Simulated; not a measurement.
**Band-structure calculation of SrTiO$_{3}$ (part 1 of 2)**

System: SrTiO$_{3}$ (Pm-3m, 5 atoms in the cell).
Method: DFT, r2SCAN with spin-orbit coupling, plane waves, PAW.

The structure was built on a prototype by a generator; it need not be a known phase. The geometry comes from this level: r2SCAN (a point of a series of strains). Figures and captions count atoms from 1; the log counts them from 0 in places.

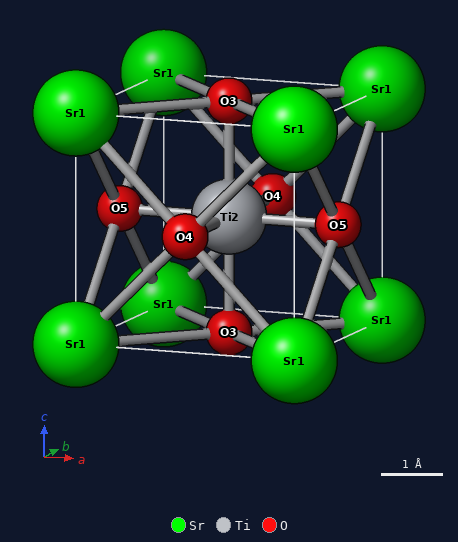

Fig. 1: The structure as given in the input (ball-and-stick view of the cell of the calculation, seen slightly off an axis; atoms are numbered from 1 in the order of the input).

## Input file
```yaml
crystal:
  lattice:
    - [3.9068515016, 0.0, 0.0]
    - [0.0, 3.9068515016, 0.0]
    - [0.0, 0.0, 3.9068515016]
  atoms:
    - { symbol: Sr, position: [0.0, 0.0, 0.0] }
    - { symbol: Ti, position: [0.5, 0.5, 0.5] }
    - { symbol: O, position: [0.5, 0.5, 0.0] }
    - { symbol: O, position: [0.5, 0.0, 0.5] }
    - { symbol: O, position: [0.0, 0.5, 0.5] }
kpoints:
  mp_grid: { grid: [6, 6, 6] }
  band_path:
    path: [[0.0, 0.0, 0.0], [0.0, 0.5, 0.0], [0.5, 0.5, 0.0], [0.5, 0.5, 0.5]]
    npoints: 1
hamiltonian:
  xc: r2scan
scf:
  occupations: { method: fixed }
  n_extra_bands: 10
magnetization:
  noncollinear: true
  spin_orbit: true
output:
  forces: true
  stress: true
  eigenvalues: true
  write_density: true
  write_potential: true
  elf: true
  volumetric_format: npy
```

Hardware: 1 × NVIDIA H100 80GB HBM3, 2 threads of AMD EPYC (Zen 3), 1656 GiB of memory available, shared host.

## Output
```
scf.n_extra_bands = 10 over 40 filled bands (N_el = 40.0): the run solves 50 bands
Engine: dft, x86_64-unknown-linux-gnu
Pseudopotentials: kind: paw_fr
Pseudopotential: Sr, paw_fr, valence charge 10, recommended cutoff 500 eV (meta_gga), Sr.paw#standard-fr
Pseudopotential: Ti, paw_fr, valence charge 12, recommended cutoff 500 eV (meta_gga), Ti.paw#standard-fr
Pseudopotential: O, paw_fr, valence charge 6, recommended cutoff 500 eV (meta_gga), O.paw#standard-fr
Functional definition: r2SCAN
  parameter k0 = 0.174
  parameter k1 = 0.065
  parameter a1 = 4.9479
  exchange = r2scan_x(k0 = k0, k1 = k1, a1 = a1)
  correlation = r2scan_c
non-collinear run that drives no moment, with spin-orbit: no starting moment large enough to seed its density (crystal.atoms[].spin), no starting occupations that ask for one, no magnetisation constraint and no magnetic field, so the semilocal B_xc is pinned to zero
Crystal: 5 atoms, lattice volume = 59.632 Å³
Basis set: ecut = 500 eV, 1503 PW (Γ), exchange–correlation on 120×120×120 points (64 copies of the dense FFT grid, shifted against one another)
Bands: 50, of which v1, the nominal top of the filled ones, is band 40 counted from 1 (39 counted from 0)
Symmetry: 48 space group operations + 48 with time reversal
Magnetic group: BNS 221.93 (UNI 1595), of the structure as read, at distance tolerance 3.9e-5 Å
k-points: 20 of 216
Projection manifold: j_resolved (fully-relativistic pseudo-atomic orbitals)
Non-local potential: Sr, projectors of the file, l = 0: 3, l = 1: 4, l = 2: 4
Non-local potential: Ti, projectors of the file, l = 0: 3, l = 1: 4, l = 2: 6, l = 3: 2
Non-local potential: O, projectors of the file, l = 0: 2, l = 1: 4, l = 2: 2
PAW form: soft (Blöchl's): semilocal exchange-correlation on the pseudo side does not see the compensation charge
PAW frozen core: Sr, regenerated for the run's functional (the file was generated under x = pbe(κ = 0.804, μ = 0.2195149727645171), c = pbe(β = 0.06672455060314922))
PAW frozen core: Ti, regenerated for the run's functional (the file was generated under x = pbe(κ = 0.804, μ = 0.2195149727645171), c = pbe(β = 0.06672455060314922))
PAW frozen core: O, regenerated for the run's functional (the file was generated under x = pbe(κ = 0.804, μ = 0.2195149727645171), c = pbe(β = 0.06672455060314922))
PAW one-centre angular grid: Sr, 302 points (default); XC on 160 Gauss nodes
PAW one-centre angular grid: Ti, 590 points (default); XC on 323 of its mesh's 2605 points in the sphere
PAW one-centre angular grid: O, 302 points (default); XC on 160 Gauss nodes
Initial density: superposition of atomic densities (chi_scale 0.1, normalization cell, long waves kept (reshape's long-wave potential 0.00 eV rms))
Initial wavefunctions: pseudopotential atomic-orbital guess
Functional: x = r2scan, c = r2scan; τ floored in thin density (d = 2e-4 eV/Å³)
SCF iter   1: F=—  HF=-7769.260167 eV  |F-HF|=—  |Δ(HF+E_count)|=         —  Δρ=5.76e-2  dr2=2.01e0  dr2_τ=8.25e-2  dr2_m=0.00e0 (ungated)  ethr=3.10e-3  |M|=0.00e0 ∫|m|=0.00e0 μB  |m|>n=0.0e0 m-floor=0.0e0 τ_xc=0.0e0  β_m=0.30  ⟨swp⟩=4.8  Hψ=2189  notcnv=0  defer=90
preconditioner: auto → Resta (q_TF=auto, 2.553 Å⁻¹)  ε∞=4.5  [insulator: Δε(μ)=2.934 eV  Ē_g=13.981 eV  n_scr=18 (ndim 8)  ℏωp=26.3 eV  f_vac=0.000  ε∞_Penn≈4.5]
spin=Noncollinear: Resta preconditioning applied to the charge; magnetization (m_x, m_y, m_z) channels mix plain (no charge-response kernel on spin).
SCF iter   2: F=—  HF=-7769.452615 eV  |F-HF|=—  |Δ(HF+E_count)|=   1.92e-1  Δρ=3.93e-2  dr2=7.75e-1  dr2_τ=1.00e-2  dr2_m=0.00e0 (ungated)  ethr=3.10e-3  |M|=0.00e0 ∫|m|=0.00e0 μB  |m|>n=0.0e0 m-floor=0.0e0 τ_xc=0.0e0  β_m=0.51  ⟨swp⟩=3.7  Hψ=1010  notcnv=0  defer=72
SCF iter   3: F=—  HF=-7769.494026 eV  |F-HF|=—  |Δ(HF+E_count)|=   4.14e-2  Δρ=1.32e-2  dr2=8.32e-2  dr2_τ=1.91e-3  dr2_m=0.00e0 (ungated)  ethr=1.94e-3  |M|=0.00e0 ∫|m|=0.00e0 μB  |m|>n=0.0e0 m-floor=0.0e0 τ_xc=0.0e0  β_m=0.64  ⟨swp⟩=2.6  Hψ=817  notcnv=0  defer=86
SCF iter   4: F=—  HF=-7769.505344 eV  |F-HF|=—  |Δ(HF+E_count)|=   1.13e-2  Δρ=3.14e-3  dr2=3.22e-3  dr2_τ=1.52e-4  dr2_m=0.00e0 (ungated)  ethr=2.08e-4  |M|=0.00e0 ∫|m|=0.00e0 μB  |m|>n=0.0e0 m-floor=0.0e0 τ_xc=0.0e0  β_m=0.76  ⟨swp⟩=2.5  Hψ=871  notcnv=0  defer=114
SCF iter   5: F=—  HF=-7769.506934 eV  |F-HF|=—  |Δ(HF+E_count)|=   1.59e-3  Δρ=7.59e-4  dr2=2.22e-4  dr2_τ=8.65e-6  dr2_m=0.00e0 (ungated)  ethr=8.04e-6  |M|=0.00e0 ∫|m|=0.00e0 μB  |m|>n=0.0e0 m-floor=0.0e0 τ_xc=0.0e0  β_m=0.83  ⟨swp⟩=3.0  Hψ=845  notcnv=0  defer=120
SCF iter   6: F=—  HF=-7769.506926 eV  |F-HF|=—  |Δ(HF+E_count)|=   7.69e-6  Δρ=1.21e-4  dr2=4.98e-6  dr2_τ=2.90e-7  dr2_m=0.00e0 (ungated)  ethr=5.56e-7  |M|=0.00e0 ∫|m|=0.00e0 μB  |m|>n=0.0e0 m-floor=0.0e0 τ_xc=0.0e0  β_m=0.92  ⟨swp⟩=2.5  Hψ=863  notcnv=0  defer=120
SCF iter   7: F=—  HF=-7769.506923 eV  |F-HF|=—  |Δ(HF+E_count)|=   2.95e-6  Δρ=2.11e-5  dr2=2.38e-7  dr2_τ=2.26e-8  dr2_m=0.00e0 (ungated)  ethr=1.24e-8  |M|=0.00e0 ∫|m|=0.00e0 μB  |m|>n=0.0e0 m-floor=0.0e0 τ_xc=0.0e0  β_m=0.95  ⟨swp⟩=2.2  Hψ=785  notcnv=0  defer=88
SCF iter   8: F=-7769.506923 eV  HF=-7769.506923 eV  |F-HF|=1.76e-8  |Δ(HF+E_count)|=   9.28e-8  Δρ=8.04e-6  dr2=3.63e-8  dr2_τ=8.92e-10  dr2_m=0.00e0 (ungated)  ethr=2.50e-10  |M|=0.00e0 ∫|m|=0.00e0 μB  |m|>n=0.0e0 m-floor=0.0e0 τ_xc=0.0e0  ⟨swp⟩=20.9  Hψ=4517  notcnv=0
SCF 1 converged in 8 iterations: F = -7769.506923 eV  dr2 = 3.63e-8
  greatest PAW one-centre occupation: 1.000 electrons in one spin orbital (limit 2), on the Ti atom at site 1 (counted from 0), in its partial waves of l = 0
NSCF: frozen V_eff on 4 k-points
SCF converged after 8 iterations
Magnetization: |M| = 0.0000 μB,  M = (+0.0000, +0.0000, +0.0000) μB
Absolute magnetization: 0.0000 μB (∫|m|)
  site 0: m = (+0.0000, +0.0000, +0.0000) μB, |m| = 0.0000 μB  (R = 1.14 Å)
  site 1: m = (+0.0000, +0.0000, +0.0000) μB, |m| = 0.0000 μB  (R = 0.81 Å)
  site 2: m = (+0.0000, +0.0000, +0.0000) μB, |m| = 0.0000 μB  (R = 0.81 Å)
  site 3: m = (+0.0000, +0.0000, +0.0000) μB, |m| = 0.0000 μB  (R = 0.81 Å)
  site 4: m = (+0.0000, +0.0000, +0.0000) μB, |m| = 0.0000 μB  (R = 0.81 Å)
Free energy (F): -7769.506923 eV
Harris-Foulkes:  -7769.506923 eV  (|F-HF|=1.76e-8)
Internal energy: -7769.506923 eV  (E = F + TS)
E sigma→0 (E₀):  -7769.506923 eV
Fermi energy:    9.648712 eV
--- Per-component energies (eV) ---
  E_band       = -242.102526
  E_kinetic    = 1051.730744
  E_local      = -2383.652101  (includes V_loc(G=0)·N_el)
  E_nonlocal   = 344.428474
  E_hartree    = 834.120177
  E_xc         = -481.578105
  E_vxc        = -634.303350  (∫ρ·V_xc dr)
  E_paw        = -4244.132002  (= ΣΔE_a)
  E_vpaw       = -327.652435  (= ΣTr[D̂ρ^β])
  E_aug_tail   = 0.003482  (compensation charges beyond the density's cutoff)
  E_vtau       = 39.101462  (kinetic-family band-sum trace: ∫τ·v_τ [+ j·A + Jᵃ·Aᵃ] dr)
  E_ewald      = -2889.932020
  E_core_change = -0.495572  (= ΣΔE_core)
  E_smearing   = -0.000000  (= −TS)
  E_closure    = -0.000000  (closes the sum)
  Σ components = -7769.506923   (vs F -7769.506923, Δ=0.00e0)
--- Forces (eV/Å), atoms counted from 1 ---
  atom   1  Sr     0.00000000     0.00000000     0.00000000
  atom   2  Ti     0.00000000    -0.00000000     0.00000000
  atom   3  O      0.00000000    -0.00000000    -0.00000000
  atom   4  O      0.00000000    -0.00000000     0.00000000
  atom   5  O      0.00000000     0.00000000    -0.00000000
  max |Σ_I F_I| component: 6.28e-29 eV/Å
--- Stress (GPa, compression-positive) ---
        0.018151       0.000000       0.000000
        0.000000       0.018151       0.000000
        0.000000      -0.000000       0.018151
  P = ⅓ Tr σ = 0.0182 GPa (0.182 kbar)
--- Band table (eV; the first three rows and the last of 20) ---
  k-point 0: bands = ["-49.0420", "-49.0420", "-24.6638", "-24.6638", "-24.0873", "-24.0873", "-24.0114", "-24.0114", "-24.0114", "-24.0114", "-8.7764", "-8.7764", "-7.8169", "-7.8169", "-7.8169", "-7.8169", "-6.2411", "-6.2411", "-5.1138", "-5.1138", "-5.1138", "-5.1138", "6.7035", "6.7035", "6.7839", "6.7839", "6.7839", "6.7839", "8.4257", "8.4257", "8.4257", "8.4257", "8.4417", "8.4417", "9.2342", "9.2342", "9.2969", "9.2969", "9.2969", "9.2969", "11.8932", "11.8932", "11.8932", "11.8932", "11.9226", "11.9226", "14.2811", "14.2811", "14.2811", "14.2811"]
  k-point 1: bands = ["-49.0416", "-49.0416", "-24.6711", "-24.6711", "-24.1061", "-24.1061", "-24.0106", "-24.0106", "-23.9978", "-23.9978", "-8.7760", "-8.7760", "-7.8078", "-7.8078", "-7.7945", "-7.7945", "-6.1792", "-6.1792", "-5.1009", "-5.1009", "-5.0209", "-5.0209", "6.3977", "6.3977", "6.7237", "6.7237", "6.7682", "6.7682", "8.1091", "8.1091", "8.1212", "8.1212", "8.2144", "8.2144", "8.5231", "8.5231", "9.1087", "9.1087", "9.1489", "9.1489", "11.9401", "11.9401", "12.4417", "12.4417", "12.4631", "12.4631", "14.2860", "14.2860", "15.0541", "15.0541"]
  k-point 2: bands = ["-49.0409", "-49.0409", "-24.6868", "-24.6868", "-24.1353", "-24.1353", "-24.0091", "-24.0091", "-23.9776", "-23.9776", "-8.8615", "-8.8615", "-7.7896", "-7.7896", "-7.6082", "-7.6082", "-6.0896", "-6.0896", "-5.0749", "-5.0749", "-4.8387", "-4.8387", "5.6252", "5.6252", "6.7240", "6.7240", "6.7527", "6.7527", "7.5272", "7.5272", "7.5444", "7.5444", "7.5682", "7.5682", "7.8299", "7.8299", "8.9371", "8.9371", "8.9743", "8.9743", "12.0176", "12.0176", "13.3594", "13.3594", "13.3835", "13.3835", "14.2927", "14.2927", "16.1552", "16.1552"]
  k-point 19: bands = ["-49.0379", "-49.0379", "-24.7291", "-24.7291", "-24.0852", "-24.0852", "-24.0852", "-24.0852", "-24.0260", "-24.0260", "-7.4620", "-7.4620", "-7.4290", "-7.4290", "-7.4290", "-7.4290", "-6.4684", "-6.4684", "-5.3893", "-5.3893", "-5.3893", "-5.3893", "4.9346", "4.9346", "5.3493", "5.3493", "5.3493", "5.3493", "5.8022", "5.8022", "5.9011", "5.9011", "5.9011", "5.9011", "9.6302", "9.6302", "9.6487", "9.6487", "9.6487", "9.6487", "14.4803", "14.4803", "14.4803", "14.4803", "14.5100", "14.5100", "17.3164", "17.3164", "17.3164", "17.3164"]
```

## File rho_z.tsv
```
# z_ang	rho[e/angstrom^3]	m_x[e/angstrom^3]	m_y[e/angstrom^3]	m_z[e/angstrom^3]	m_norm[e/angstrom^3]
# format = dft-planar-average/11
# lattice	3.906851502	0.000000000	0.000000000
# lattice	0.000000000	3.906851502	0.000000000
# lattice	0.000000000	0.000000000	3.906851502
# sites	5
# site	38	0.000000000	0.000000000	0.000000000
# site	22	1.953425751	1.953425751	1.953425751
# site	8	1.953425751	1.953425751	0.000000000
# site	8	1.953425751	0.000000000	1.953425751
# site	8	0.000000000	1.953425751	1.953425751
0.000000	8.704850e-1	0.000000e0	0.000000e0	0.000000e0	0.000000e0
0.130228	8.417332e-1	0.000000e0	0.000000e0	0.000000e0	0.000000e0
0.260457	7.566743e-1	0.000000e0	0.000000e0	0.000000e0	0.000000e0
0.390685	6.275535e-1	0.000000e0	0.000000e0	0.000000e0	0.000000e0
0.520914	4.831808e-1	0.000000e0	0.000000e0	0.000000e0	0.000000e0
```

Timing: the run behind this (5 atoms in its input) needed 8.5 s (wall time) on one NVIDIA H100 GPU, with 2 threads of AMD EPYC 7R13 (Zen 3). The machine was shared, and the program was a development build.
